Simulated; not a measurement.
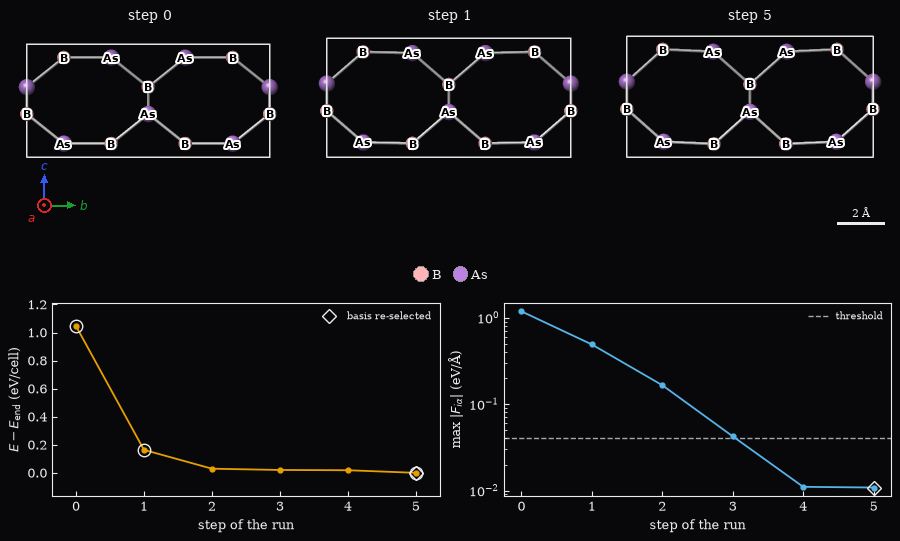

Frames of a relaxation of crystalline BAs (a generated structure, set up in Pmmn) (coarse preliminary run), marked on the history of the run. A ball-and-stick model of the cell of the calculation, seen along the a axis.

Computed with DFT PBE, scalar-relativistic, plane waves, PAW. Set-up: plane-wave cutoff 420 eV; k-point mesh 6 × 2 × 4; occupations gaussian; smearing width 0.1 eV; no spin polarisation; cell and atoms relaxed; force threshold 0.04 eV/Å; at most 70 steps.

Q: Describe the path.

A: The largest moves relative to the cell, 0.089 Å, are those of B atoms. Largest moves by element: B 0.089 Å, As 0.050 Å. The volume changes by +11.0 %, with a 3.321 → 3.405 Å (+2.5 %), b 10.352 → 10.497 Å (+1.4 %), c 4.821 → 5.147 Å (+6.8 %). Near-neighbour distances that change, for instance: As–B 2.023 → 2.153 Å, As–B 2.022 → 2.090 Å, As–B 2.018 → 2.068 Å. Bond angles that change, for instance: B–As–B 102.7° → 96.2°, As–B–As 141.4° → 135.5°, As–B–As 102.7° → 96.9°. The space group stays Pmmn (No. 59). After 4 accepted moves (5 points after the start) the energy has fallen by 1.046 eV per cell of the calculation. Largest force component: 1.2 eV/Å at the start, 0.011 eV/Å at the end. The pressure goes from 14.72 to 0.11 GPa. The SCF was repeated once at an unchanged geometry on a basis and grid sized afresh for the cell, which shifted the energy by 18.6 meV per cell of the calculation at most. The run took 4 min on 1 thread of Intel(R) Xeon(R) Processor @ 2.50GHz (Skylake/Cascade Lake) (shared host), peak memory 0.57 GiB. Energy changes below include the shifts from bases selected anew. From step 0 to 1: B atoms move most (0.04 Å), volume +6.5 %, energy −0.882 eV per cell of the calculation. From step 1 to 5: B atoms move most (0.05 Å), volume +4.2 %, energy −0.164 eV per cell of the calculation.
